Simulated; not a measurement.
**KYbS2: density, localisation and related maps**

```
CELL_PARAMETERS angstrom
3.97598 0.00000 0.00000
-1.98799 3.44330 0.00000
0.00000 0.00000 21.65148
ATOMIC_POSITIONS crystal
K 0.33333 0.66667 0.16667
K 0.00000 0.00000 0.50000
K 0.66667 0.33333 0.83333
Yb 0.00000 0.00000 0.00000
Yb 0.66667 0.33333 0.33333
Yb 0.33333 0.66667 0.66667
S 0.00000 0.00000 0.26670
S 0.66667 0.33333 0.60003
S 0.33333 0.66667 0.93337
S 0.66667 0.33333 0.06663
S 0.33333 0.66667 0.39997
S 0.00000 0.00000 0.73330
```

Space group R-3m; started from the NaFeO2 prototype; Hubbard U of 6 eV on Yb f only; spin-polarised.

These are results of DFT PBE+U, scalar-relativistic, plane waves, PAW, not measurements.

In a PAW calculation such maps are meaningful between the atoms, not at the nuclei.

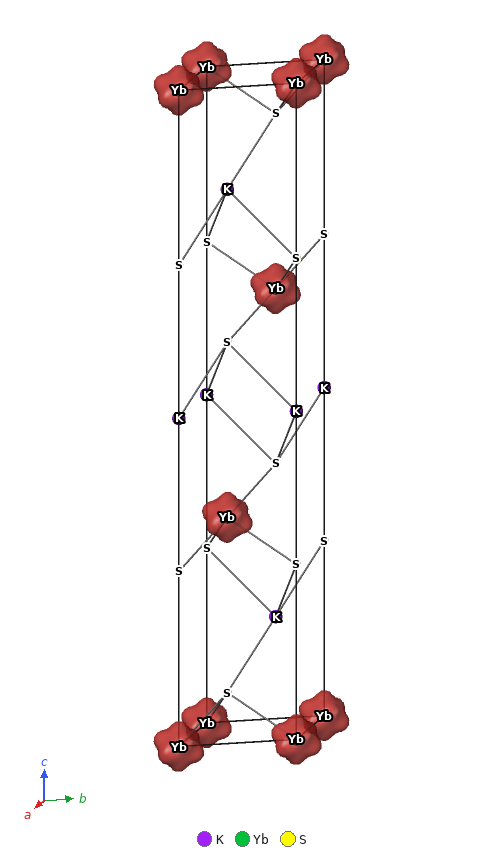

Figure 1. Isosurface of the spin density (up minus down) at +0.1 e/Å³ (red), seen slightly off an axis. Sticks mark near contacts.

Describe the spin distribution.

Answer. The largest spin moments sit on Yb: +0.9 μB (×3) in one cell of 12 atoms: parallel main moments, as the calculation's own cell holds one site of this kind. The cell of the calculation (4 atoms) carries 1.0 μB of net spin moment.

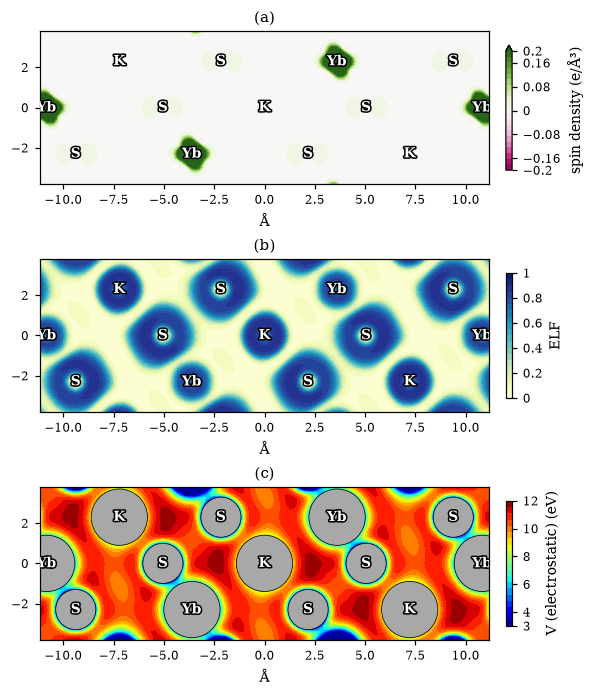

Figure 2. (a) magnetisation density (up minus down); (b) electron localisation function; (c) electrostatic potential energy of an electron on the (110) plane of the conventional cell. Grey discs cover the atomic cores in the potential map.

Read the bonding off the picture.

Answer.
- Atoms in the plane: K, Yb and S.
- Yb–S (2.71 Å): the ELF peaks at about 0.85 in the valence shell of S, 0.8 Å from its nucleus, and is about 0.30 at the midpoint.
- K–S (3.16 Å): the ELF peaks at about 0.85 in the valence shell of S, 0.9 Å from its nucleus, and drops to about 0.05 between the two atoms: a closed-shell, largely ionic contact.
- The features right at K and Yb lie inside the PAW spheres, where the map follows smoothed inner orbitals and isn't to be read closely.
- Outside the cores the potential energy rises away from the atoms and is highest about 2.3 Å from the nearest atoms; its zero is arbitrary.

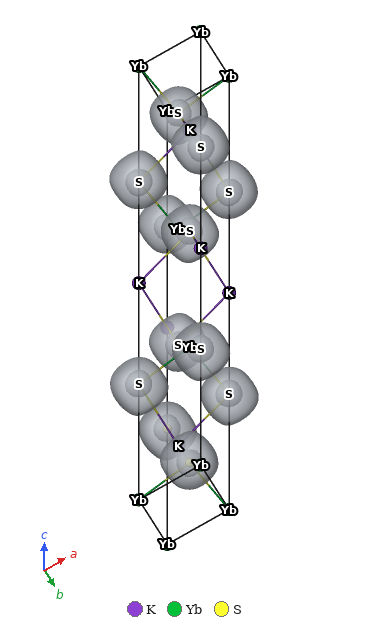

Figure 3. Isosurface of the electron localisation function at 0.75 (grey), seen at an oblique angle. Core shells and regions of very low density are left out. Sticks mark near contacts.

What do the ELF domains correspond to?

Answer. The ELF exceeds this value in six regions wrapped around S (the valence shell of each), counted in one cell of 12 atoms. Regions shared between cells count once.

Time and hardware: the PBE+U single point behind this (4 atoms in its input) took 26 s (wall time) on 4 threads of Arm Neoverse V1, with a peak memory of 1.3 GiB. The command was `dft run input.yaml --threads 4 --pin off --max-ram 9216MiB --backend cpu --events-out ev --progress --plain --runs-dir out`. The host was shared with other jobs. The program was a development build.
